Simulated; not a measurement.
**Band-structure calculation of CuO**

System: CuO (4 atoms in the cell).
Method: DFT with r2SCAN, PAW plane waves, spin-polarised.

The structure is a generated one, with these elements put on the sites of a known structure type; it need not be a known phase. Figures and captions count atoms from 1; the log counts them from 0 in places.

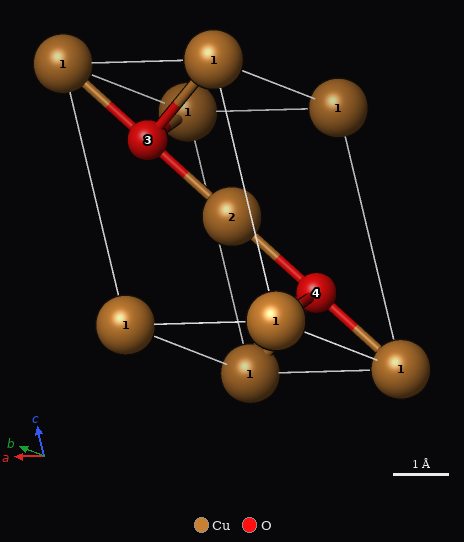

**Figure 1.** The structure as given in the input (ball-and-stick view of the reduced cell, seen at an oblique angle; atoms are numbered from 1 in the order of the input). Near neighbours in the crystal (not all of them lie inside the picture): Cu has 6 O at 2.10 Å; O has 6 Cu at 2.10 Å.

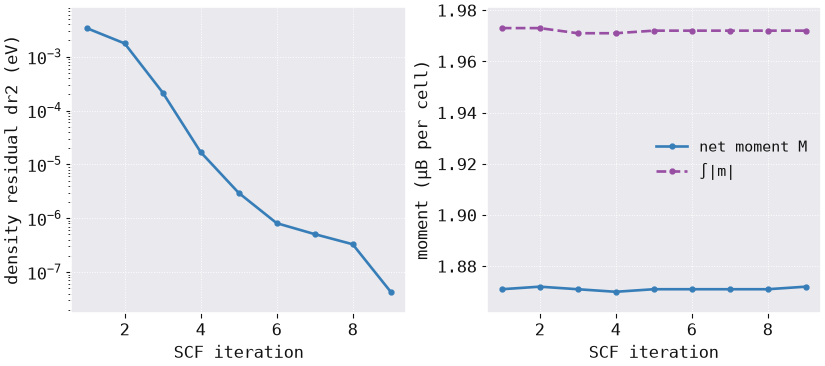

**Figure 2.** Convergence of the self-consistent field: density residual dr2 and magnetic moment against the SCF iteration. The residual falls at every step. The net moment stays at 1.9 μB per cell.

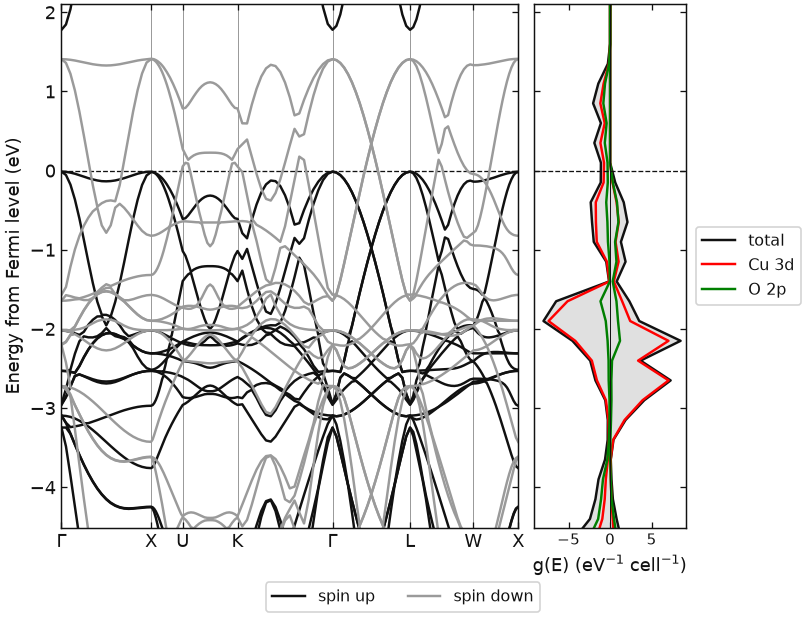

**Figure 3.** Band structure along Γ–X–U–K–Γ–L–W–X and density of states (projected on Löwdin-orthogonalised atomic shells), with energies from the Fermi level. Bands cross the Fermi level: a metal at this level of theory.

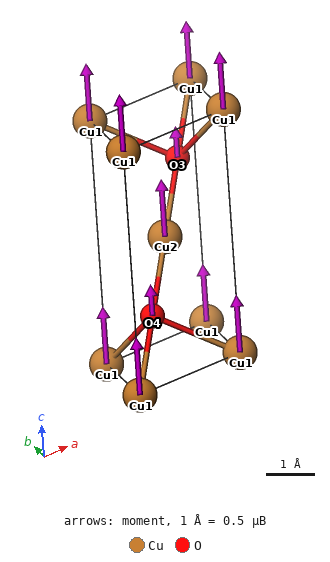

**Figure 4.** Magnetic moments of the sites as pink arrows (ball-and-stick view of the reduced cell, seen slightly off an axis; atoms are numbered from 1 in the order of the input); small moments hardly show. The run is collinear, so the axis drawn is arbitrary. Site moments: Cu1, Cu2 (0.61 μB); O3, O4 (0.34 μB). They are counted near the atoms and needn't add up to the moment of the cell.

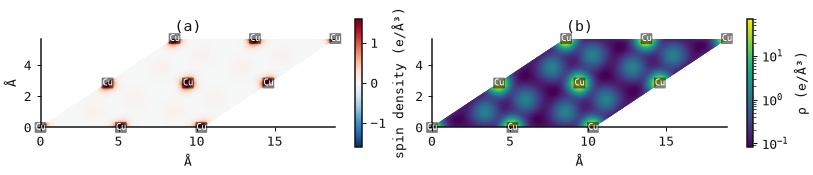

**Figure 5.** (a) spin density; (b) valence pseudo-density on the plane of lattice vectors 2 and 3 of the input at fractional height 0.000 along vector 1, 2 × 2 cells, interpolated from points about 0.3 Å apart. The plane passes within 0.2 Å of Cu sites. The density in this plane falls to 0.083 e/Å³ at its lowest. The fields are smooth PAW fields, not the true ones close to the nuclei.

The input that produced these results follows, with the program's output.

### The input
```yaml
crystal:
  lattice:
    - [4.2053877, 2.10269385, 2.10269385]
    - [2.10269385, 4.2053877, 2.10269385]
    - [2.10269385, 2.10269385, 4.2053877]
  atoms:
    - { symbol: Cu, position: [0.0, 0.0, 0.0], spin: 1.0 }
    - { symbol: Cu, position: [0.5, 0.5, 0.5], spin: 1.0 }
    - { symbol: O, position: [0.25, 0.25, 0.25] }
    - { symbol: O, position: [0.75, 0.75, 0.75] }
kpoints:
  mp_grid: { grid: [7, 7, 7], shift: [0, 0, 0] }
  band_path:
    path:
      - [0.0, 0.0, 0.0]
      - [0.5, 1.0, 0.5]
      - [0.875, 1.25, 0.875]
      - [1.125, 1.125, 0.75]
      - [0.0, 0.0, 0.0]
      - [1.0, 1.0, 1.0]
      - [1.0, 1.25, 0.75]
      - [0.5, 1.0, 0.5]
    npoints: 20
magnetization:
  spin_polarized: true
scf:
  occupations: { method: fermi_dirac }
  lower_state_search: "off"
  max_iter: 200
hamiltonian:
  pseudopotentials: { kind: paw }
  xc: r2scan
basis:
  ecutwfc: 500
  fft_grid_basis: typed
output:
  forces: true
  stress: true
  eigenvalues: true
  bader: true
  populations: true
  elf: true
  write_potential: true
  volumetric_format: npy
  dos:
    e_range: [-12, 8]
    de: 0.05
    projected: { site_lists: { Cu: [Cu], O: [O] } }
checkpoint:
  read: saved_state
```

Launch command:
```bash
dft run input.yaml --threads 1 --pin off --max-ram 2560MiB --backend cpu --events-out ev --progress --plain --runs-dir out
```

### The program's output
```
Engine: dft, x86_64-unknown-linux-gnu
Pseudopotentials: kind: paw
Pseudopotential: Cu, paw, valence charge 19, recommended cutoff 500 eV (meta_gga), Cu.paw
Pseudopotential: O, paw, valence charge 6, recommended cutoff 500 eV (meta_gga), O.paw
Functional definition: r2SCAN
  parameter k0 = 0.174
  parameter k1 = 0.065
  parameter a1 = 4.9479
  exchange = r2scan_x(k0 = k0, k1 = k1, a1 = a1)
  correlation = r2scan_c
Crystal: 4 atoms, lattice volume = 37.187 Å³
Basis set: ecut = 500 eV, 935 PW (Γ), exchange–correlation on 160×160×160 points (64 copies of the dense FFT grid, shifted against one another)
Bands: 32, of which v1, the nominal top of the filled ones, is band 25 counted from 1 (24 counted from 0)
Symmetry: 24 space group operations
Space group: Fm-3m (ITA 225), of the structure as read, at distance tolerance 3.3e-5 Å
Magnetic group: BNS 225.116 (UNI 1618), of the structure as read, at distance tolerance 3.3e-5 Å
k-points: 44 of 343
Non-local potential: Cu, projectors of the file, l = 0: 3, l = 1: 2, l = 2: 3, l = 3: 1
Non-local potential: O, projectors of the file, l = 0: 2, l = 1: 2, l = 2: 1
PAW form: soft (Blöchl's): semilocal exchange-correlation on the pseudo side does not see the compensation charge
PAW frozen core: Cu, regenerated for the run's functional (the file was generated under x = pbe(κ = 0.804, μ = 0.2195149727645171), c = pbe(β = 0.06672455060314922))
PAW frozen core: O, regenerated for the run's functional (the file was generated under x = pbe(κ = 0.804, μ = 0.2195149727645171), c = pbe(β = 0.06672455060314922))
PAW one-centre angular grid: Cu, 590 points (default); XC on 160 Gauss nodes
PAW one-centre angular grid: O, 302 points (default); XC on 160 Gauss nodes
Initial density: read from a saved state, or passed on in memory by an earlier SCF of this step, an earlier step, the calling program or the single point that the run made first
Starting moments: Σ|m| = 2 μB on 2 of 4 sites; this step starts from the density that it was given
Initial wavefunctions: pseudopotential atomic-orbital guess
Functional: x = r2scan, c = r2scan; τ floored in thin density (d = 2e-4 eV/Å³)
iter 1 solved again at ethr=6.77e-6 eV; its pass at ethr=3.10e-3 eV (dr2=3.38e-3 eV) is discarded
SCF iter   1: F=-14396.810799 eV  HF=-14396.659313 eV  |F-HF|=1.51e-1  |Δ(HF+E_count)|=         —  Δρ=7.26e-3 (↑7.26e-3 ↓7.18e-3)  dr2=3.39e-3  dr2_τ=6.72e-4  dr2_m=4.68e-3  M=1.871 μB ∫|m|=1.973 μB  β_m=1.00  ethr=6.77e-6  ⟨swp⟩=2.0  Hψ=15361  notcnv=0
preconditioner: auto → Kerker (q_TF=auto, 2.866 Å⁻¹)  [metal: Δε(μ)=0.050 eV  Ē_g=14.341 eV  σ=0.100 eV  W_gap=0.12  n_scr=16 (ndim 8)  ℏωp=35.5 eV  f_vac=0.005  D(μ)=1.89/eV (n_scr^D=22)]
spin=Collinear: Kerker preconditioning applied to the charge; magnetization (m = ρ↑ − ρ↓) channel mixes plain (no charge-response kernel on spin).
SCF iter   2: F=-14396.815236 eV  HF=-14396.797324 eV  |F-HF|=1.79e-2  |Δ(HF+E_count)|=   1.38e-1  Δρ=4.54e-3 (↑4.54e-3 ↓4.47e-3)  dr2=1.76e-3  dr2_τ=6.69e-4  dr2_m=2.00e-5  M=1.872 μB ∫|m|=1.973 μB  β_m=1.00  ethr=6.77e-6  ⟨swp⟩=2.0  Hψ=5984  notcnv=0  κ⁻¹=1.0e0(r=1)
SCF iter   3: F=-14396.815782 eV  HF=-14396.814080 eV  |F-HF|=1.70e-3  |Δ(HF+E_count)|=   1.68e-2  Δρ=1.44e-3 (↑1.44e-3 ↓1.43e-3)  dr2=2.16e-4  dr2_τ=7.04e-5  dr2_m=9.39e-6  M=1.871 μB ∫|m|=1.971 μB  β_m=0.30  ethr=3.53e-6  ⟨swp⟩=2.0  Hψ=5586  notcnv=0  κ⁻¹=2.4e-1(r=2)
SCF iter   4: F=-14396.815879 eV  HF=-14396.815870 eV  |F-HF|=8.16e-6  |Δ(HF+E_count)|=   1.79e-3  Δρ=2.22e-4 (↑1.40e-4 ↓2.22e-4)  dr2=1.69e-5  dr2_τ=7.98e-7  dr2_m=3.22e-6  M=1.870 μB ∫|m|=1.971 μB  β_m=0.30  ethr=4.33e-7  ⟨swp⟩=2.0  Hψ=5380  notcnv=0  κ⁻¹=4.2e-3(r=3)
SCF iter   5: F=-14396.815891 eV  HF=-14396.815889 eV  |F-HF|=2.13e-6  |Δ(HF+E_count)|=   1.82e-5  Δρ=7.65e-5 (↑7.65e-5 ↓6.77e-5)  dr2=2.96e-6  dr2_τ=1.98e-7  dr2_m=1.52e-7  M=1.871 μB ∫|m|=1.972 μB  β_m=1.00  ethr=3.39e-8  ⟨swp⟩=2.0  Hψ=4296  notcnv=0  κ⁻¹=1.3e-4(r=4)
SCF iter   6: F=-14396.815892 eV  HF=-14396.815891 eV  |F-HF|=1.02e-6  |Δ(HF+E_count)|=   2.92e-6  Δρ=4.12e-5 (↑3.64e-5 ↓4.12e-5)  dr2=8.10e-7  dr2_τ=2.93e-8  dr2_m=5.74e-8  M=1.871 μB ∫|m|=1.972 μB  β_m=1.20  ethr=5.93e-9  ⟨swp⟩=2.0  Hψ=4082  notcnv=0
Mixer restart at iter 6: flushing history
spin-set hold released at iteration 6 (settled: charge residual and site-moment steps within their bounds): the magnetisation degrees of freedom join the quasi-Newton model from the next iteration; the mixer history was flushed
SCF iter   7: F=-14396.815893 eV  HF=-14396.815892 eV  |F-HF|=5.06e-7  |Δ(HF+E_count)|=   6.78e-7  Δρ=2.96e-5 (↑2.87e-5 ↓2.96e-5)  dr2=5.07e-7  dr2_τ=1.44e-8  dr2_m=3.51e-8  M=1.871 μB ∫|m|=1.972 μB  β_m=1.20  ethr=1.62e-9  ⟨swp⟩=1.0  Hψ=2830  notcnv=0  κ⁻¹=1.0e0(r=1)
SCF iter   8: F=-14396.815893 eV  HF=-14396.815892 eV  |F-HF|=3.55e-7  |Δ(HF+E_count)|=   1.96e-7  Δρ=2.06e-5 (↑2.04e-5 ↓2.06e-5)  dr2=3.29e-7  dr2_τ=6.74e-9  dr2_m=2.25e-9  M=1.871 μB ∫|m|=1.972 μB  β_m=1.20  ethr=1.01e-9  ⟨swp⟩=1.0  Hψ=2816  notcnv=0  κ⁻¹=1.7e-1(r=2)
SCF iter   9: F=-14396.815893 eV  HF=-14396.815893 eV  |F-HF|=5.92e-8  |Δ(HF+E_count)|=   3.79e-7  Δρ=6.00e-6 (↑6.00e-6 ↓5.78e-6)  dr2=4.31e-8  dr2_τ=6.80e-10  dr2_m=3.72e-10  M=1.872 μB ∫|m|=1.972 μB  ethr=2.00e-10  ⟨swp⟩=5.2  Hψ=16080  notcnv=0
the search or the solves at the SCF's close seem to have found levels that the self-consistency loop had missed (the run counts 1). By its estimate they hold under 1e-12 electrons; where the run keeps them, the occupations were computed again with them
SCF 1 converged in 9 iterations: F = -14396.815893 eV  dr2 = 4.31e-8
  greatest PAW one-centre occupation: 1.000 electrons in one spin orbital (limit 2), on the Cu atom at site 1 (counted from 0), in its partial waves of l = 0
NSCF: frozen V_eff on 141 k-points
this state was not tested for a lower state beside it, because the mixer in use, unlike msr1, does not test its closes by its own steps (another_mixer; see scf.mixing.algorithm and scf.lower_state_search)
SCF converged after 9 iterations
Magnetization: 1.8717 μB (25.9358 up, 24.0642 down)
Absolute magnetization: 1.9678 μB (∫|ρ↑−ρ↓|, with the PAW one-centre terms)
Spin contamination: 0.0065 ħ² per cell (⟨S²⟩ above its minimum at these occupations)
Per-site moments (μB) at R_I (Å): [(0.6139359248546987, 0.8673612131250001), (0.6139359248546985, 0.8673612131249999), (0.33707903206407547, 0.8673612131250001), (0.3370790320640753, 0.8673612131249999)]
Free energy (F): -14396.815893 eV
Harris-Foulkes:  -14396.815893 eV  (|F-HF|=5.92e-8)
Internal energy: -14396.751083 eV  (E = F + TS)
E sigma→0 (E₀):  -14396.783488 eV
Entropy (-TS):   -0.064810 eV (-16.202 meV/atom)
Fermi energy:    13.430881 eV
--- Per-component energies (eV) ---
  E_band       = -837.791787
  E_kinetic    = 943.467510
  E_local      = -9130.903550  (includes V_loc(G=0)·N_el)
  E_nonlocal   = 895.578378
  E_hartree    = 3969.321876
  E_xc         = -311.189458
  E_vxc        = -454.154641  (∫ρ·V_xc dr)
  E_paw        = -3679.110959  (= ΣΔE_a)
  E_vpaw       = -1060.304918  (= ΣTr[D̂ρ^β])
  E_aug_tail   = 0.002335  (compensation charges beyond the density's cutoff)
  E_vtau       = 29.876897  (kinetic-family band-sum trace: ∫τ·v_τ [+ j·A + Jᵃ·Aᵃ] dr)
  E_ewald      = -7083.251119
  E_core_change = -0.666098  (= ΣΔE_core)
  E_smearing   = -0.064810  (= −TS)
  E_closure    = -0.000000  (closes the sum)
  Σ components = -14396.815893   (vs F -14396.815893, Δ=0.00e0)
--- Forces (eV/Å), atoms counted from 1 ---
  atom   1  Cu     0.00000000    -0.00000000     0.00000000
  atom   2  Cu     0.00000000     0.00000000    -0.00000000
  atom   3  O      0.00000000    -0.00000000    -0.00000000
  atom   4  O      0.00000000     0.00000000    -0.00000000
  max |Σ_I F_I| component: 5.22e-28 eV/Å
--- Stress (GPa, compression-positive) ---
       -0.304895       0.048792       0.048792
        0.048792      -0.304895       0.048792
        0.048792       0.048792      -0.304895
  P = ⅓ Tr σ = -0.3049 GPa (-3.049 kbar)
--- Band table (eV; the first three rows and the last of 88) ---
  k-point 0 ↑: bands = ["-103.3855", "-103.3843", "-59.2191", "-59.2055", "-59.2055", "-59.2032", "-59.2032", "-59.2032", "-7.6890", "-6.4299", "5.3466", "7.6316", "7.6316", "10.1846", "10.1846", "10.3361", "10.3364", "10.3364", "10.4719", "10.4836", "10.4836", "10.9017", "10.9017", "11.4105", "13.4177", "13.4177", "15.2101", "19.6375", "23.6637", "27.9228", "27.9228", "32.3566"]
  k-point 1 ↑: bands = ["-103.3853", "-103.3842", "-59.2180", "-59.2076", "-59.2059", "-59.2056", "-59.2039", "-59.2037", "-7.4979", "-6.3927", "5.6849", "7.6013", "7.6938", "8.6298", "9.4885", "9.5018", "10.3346", "10.3599", "10.8268", "10.8896", "10.9014", "11.1969", "11.3564", "11.5804", "12.6336", "13.2237", "16.4486", "20.7179", "23.3278", "26.4885", "28.3887", "29.1748"]
  k-point 2 ↑: bands = ["-103.3848", "-103.3840", "-59.2151", "-59.2123", "-59.2110", "-59.2069", "-59.2055", "-59.2052", "-7.0264", "-6.3124", "6.4402", "7.0740", "7.3689", "7.8399", "8.5798", "8.7880", "10.3477", "10.6213", "10.6852", "10.9324", "11.1598", "11.3117", "11.5425", "11.7594", "12.3089", "12.7863", "18.6834", "22.5399", "22.7044", "24.8149", "26.3658", "28.0918"]
  k-point 43 ↓: bands = ["-102.3207", "-102.3206", "-58.1768", "-58.1757", "-58.1712", "-58.1700", "-58.1697", "-58.1687", "-6.3918", "-6.2955", "7.4509", "7.6905", "9.0604", "9.1302", "9.3056", "9.5709", "10.7750", "10.9937", "11.4431", "11.4463", "11.6647", "11.8151", "12.7249", "12.8856", "13.6577", "14.4627", "19.2215", "19.4154", "26.1462", "26.5635", "27.5517", "28.1957"]
--- Löwdin populations: 4 sites ---
  site symbol       q [e]    m [muB]
     0     Cu     17.8776     0.5394
     1     Cu     17.8776     0.5394
     2      O      7.0046     0.3955
     3      O      7.0046     0.3955
  spilling = 0.004714 (of n_electrons = 50.000000)
--- Bader charges: 4 sites ---
  site symbol  charge [e]  shift [e]    m [muB]
     0     Cu      1.1524     0.0033     0.6026
     1     Cu      1.1524     0.0033     0.6026
     2      O     -1.1524     0.0033     0.3333
     3      O     -1.1524     0.0033     0.3333
  estimated error of the sums over rays = 3.7e-4 e
```

### Key numbers

- outcome: converged
- space group (tolerance 0.01 Å): Fm-3m (225)
- electrons treated: 50
- free energy: −14396.8159 eV
- Fermi energy: 13.431 eV
- net moment of the cell: 1.87 μB
- integrated absolute moment: 1.97 μB
- pressure: −0.30 GPa
- electronic character: metal
- largest force (length of the vector): under 0.001 eV/Å
- hardware: 1 thread of Intel Xeon (Granite Rapids), 64 GiB of memory available, shared host
- wall time: 34 s
- peak memory: 0.82 GiB

### Remarks

Warnings of the run: no lower state was ruled out.
